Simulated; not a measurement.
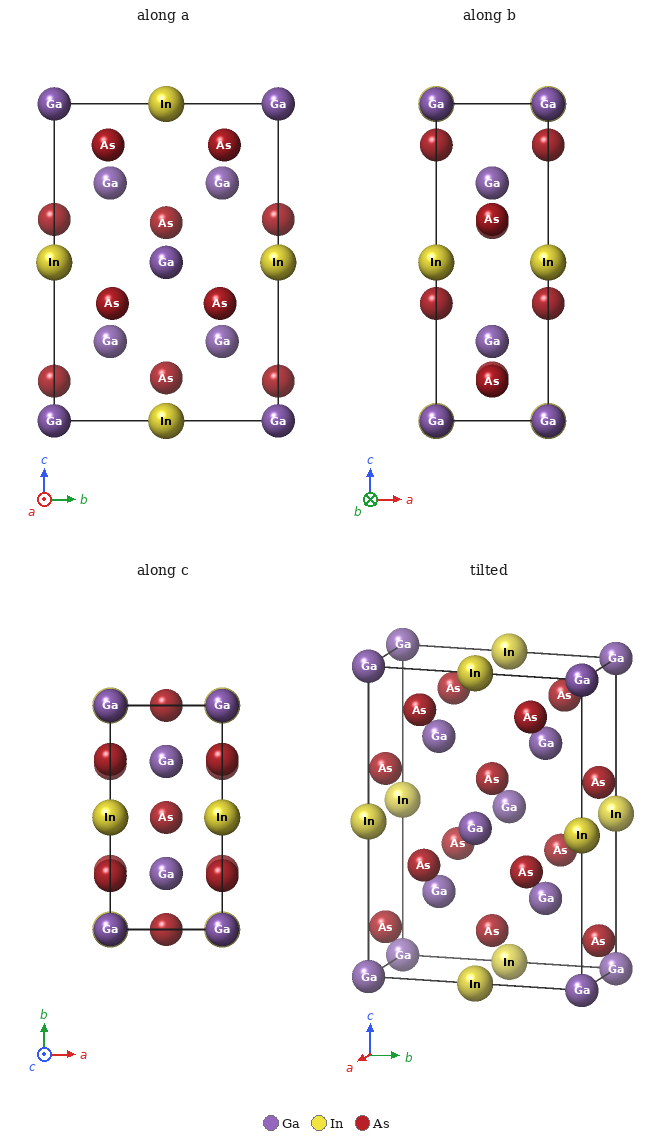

View along the a axis, along the b axis, along the c axis and slightly off an axis, drawn as a spheres-only model. Lines trace the edges of the conventional unit cell.

Lattice parameters: a = 4.0853 Å, b = 8.1786 Å, c = 11.5715 Å, α = 90.000°, β = 90.000°, γ = 90.000°.

Question: Express the structure as a CIF with its space group and independent sites, with free fractional coordinates to two decimals.

Answer:
```cif
data_structure
_symmetry_space_group_name_H-M 'A m m 2'
_symmetry_Int_Tables_number 38
_cell_length_a 4.0853
_cell_length_b 8.1786
_cell_length_c 11.5715
_cell_angle_alpha 90.000
_cell_angle_beta 90.000
_cell_angle_gamma 90.000
_cell_volume 386.63
loop_
_atom_site_label
_atom_site_type_symbol
_atom_site_symmetry_multiplicity
_atom_site_Wyckoff_symbol
_atom_site_fract_x
_atom_site_fract_y
_atom_site_fract_z
_atom_site_occupancy
Ga1 Ga 2 a 0.00 0.50 0.50 1
Ga2 Ga 4 e 0.50 0.75 0.25 1
In1 In 2 a 0.00 0.50 0.00 1
As1 As 2 b 0.50 0.50 0.6250 1
As2 As 4 d 0.00 0.24 0.87 1
As3 As 2 b 0.50 0.50 0.14 1
```

The cell started as a structure type filled with these elements by a generator (whether the compound takes this form wasn't checked). Earlier steps of the study may have refined or changed the cell and positions. It went into a calculation with the program.
